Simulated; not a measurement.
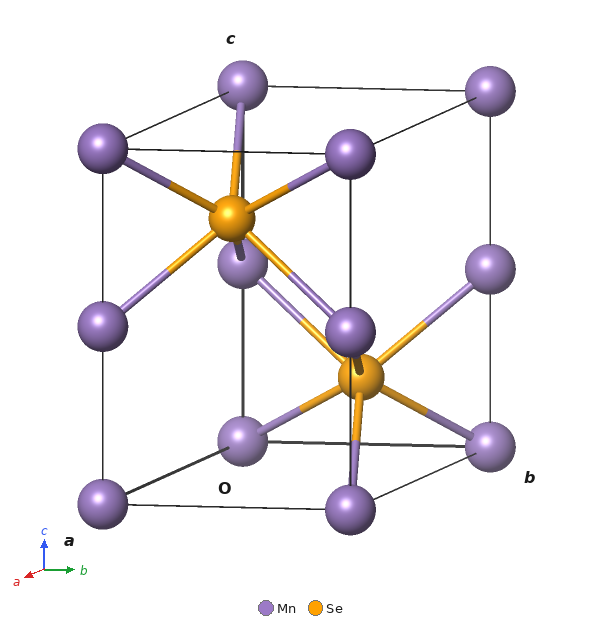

Crystal: MnSe, the end point of a relaxation at fixed volume with DFT PBEsol, scalar-relativistic, plane waves, PAW; the starting structure was generated, so it need not be a known form of this composition. One unit cell is drawn above. All values are computed from the atomic coordinates in the standard setting (tolerance 0.002 Å).

```xyz
4
Lattice="3.7350 0.0000 0.0000 -1.8675 3.2346 0.0000 0.0000 0.0000 5.6194" Properties=species:S:1:pos:R:3 pbc="T T T"
Mn    0.0000    0.0000    0.0000
Mn    0.0000    0.0000    2.8097
Se    0.0000    2.1564    1.4048
Se    1.8675    1.0782    4.2145
```

What is its point group?

Answer. 6/mmm (D6h), order 24, hexagonal system: one sixfold axis, six twofold axes, seven mirror planes, an inversion centre.

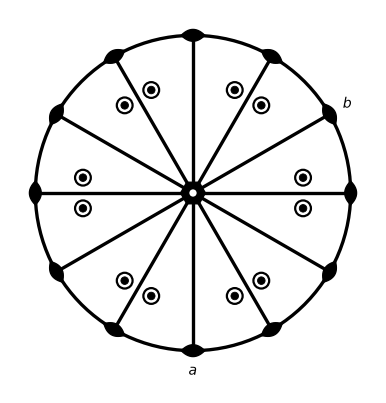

Stereographic projection: filled dots lie in the upper hemisphere, open rings in the lower; heavy lines are mirror planes (a heavy rim: a mirror in the plane of the page); lens, triangle, square and hexagon are 2-, 3-, 4- and 6-fold axes, a lens in an open square is −4, a triangle in an open hexagon −6; thin dashed diameters join the ends of axes that lie in the page; a small open circle marks inversion. The poles are one general form. The c axis points at the viewer.

What does this class allow?

Answer. Class 6/mmm is centrosymmetric, so neither piezoelectric nor pyroelectric; it is not chiral. Its Laue class is 6/mmm.

The PBEsol fixed-volume relaxation behind this (4 atoms in its input) took 23 s (wall time) on 4 threads of Arm Neoverse N1. The command was `dft run input.yaml --threads 4 --pin off --max-ram 4096MiB --backend cpu --events-out ev --progress --plain --runs-dir out`. The host was shared, and the program was a development build.
